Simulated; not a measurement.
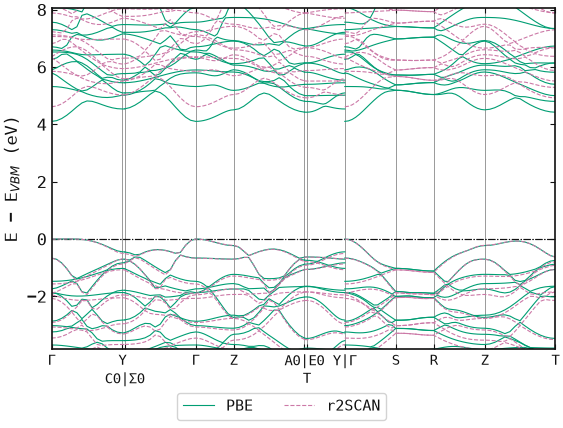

Band structures of ScOF, space group Cmme (No. 67), 6 atoms in the cell, by two methods on the same cell. Each is counted from its own valence-band top.

Question: How do the methods compare?

Answer: PBE gives a gap of 4.10 eV along the path and r2SCAN gives a gap of 4.61 eV along the path. Over the top 3 filled bands the two differ by 0.03 eV on average.

Settings. PBE: DFT PBE, scalar-relativistic, plane waves, PAW, no spin polarisation, 6×6×6 k mesh, 420 eV cutoff, Gaussian smearing of 0.02 eV. r2SCAN: DFT r2SCAN, scalar-relativistic, plane waves, PAW, no spin polarisation, 6×6×6 k mesh, 500 eV cutoff.

The structure is an invented one, so it need not be a known or stable phase.

Time and hardware: of two timed runs behind this (inputs of 6 atoms), the shorter needed 15 s of wall time and the longer 22 s, on 4 threads of AMD EPYC 7R43 (Zen 3). The hosts were shared, so the times are rough. The program was a development build.
